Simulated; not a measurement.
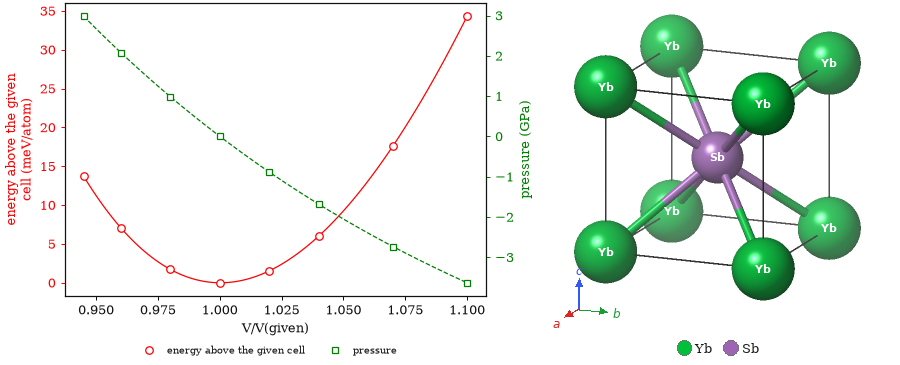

How it was computed, with an electronic-structure code: plane-wave density functional theory, PAW datasets, Gaussian smearing 0.05 eV: equation of state, the given cell scaled in volume with shape and atoms relaxed at each volume (as far as symmetry leaves them free); third-order Birch-Murnaghan fit. Level: PBE, collinear spin. The state reached is without moments.

- PAW set: soft_2
- wave cutoff: 420 eV
- k mesh: 10×10×10
- symmetry use: detected

Cell as given: a = 3.825 Å, b = 3.825 Å, c = 3.825 Å, α = 90.00°, β = 90.00°, γ = 90.00°; 2 atoms.

Caption: Energy above the given cell and pressure against V/V(given) for YbSb, space group Pm-3m (No. 221) (cell built by us, not taken from a database). The conventional cell is drawn beside the plot.

V(given) is 27.99 Å³/atom.

A third-order Birch–Murnaghan fit gives V0 = 27.99 Å³/atom, B0 = 46.6 GPa and B′ = 4.2. The energy above the given cell is 13.71 meV/atom at V/V(given) 0.945 and 34.31 meV/atom at 1.100; the lowest computed point is at V/V(given) 1.000 (0.00 meV/atom), and no other minimum shows. The pressure falls from 2.981 GPa at V/V(given) 0.945 to −3.633 GPa at 1.100, and changes sign near 1.000. The solid is metallic at every point.

Note: in some of the runs the starting moments died away.

Input of one of the runs behind the figure:
```
crystal:
  lattice:
    - [3.8505216567, 0.0, 0.0]
    - [0.0, 3.8505216567, 0.0]
    - [0.0, 0.0, 3.8505216567]
  atoms:
    - { symbol: Yb, position: [0.0, 0.0, 0.0], spin: 0.05 }
    - { symbol: Sb, position: [0.5, 0.5, 0.5] }
basis:
  ecutwfc: 420
  ecutrho_ratio: 4
kpoints:
  mp_grid: { grid: [10, 10, 10] }
hamiltonian:
  xc: pbe
scf:
  occupations: { method: gaussian, width: 0.05 }
output:
  forces: true
  stress: true
  eigenvalues: true
  populations: true
magnetization:
  spin_polarized: true
```

Run as:
```bash
dft run input.yaml --threads 2 --pin off --max-ram 2662MiB --backend cpu --events-out ev --progress --plain --runs-dir out
```

Cost: 8 of the runs behind this (inputs of 2 atoms) took 4.6 to 12 s of wall time each (median 5.6 s), on 2 threads of Intel Xeon 6975P-C (Granite Rapids). The hosts were shared, and the program was a development build.
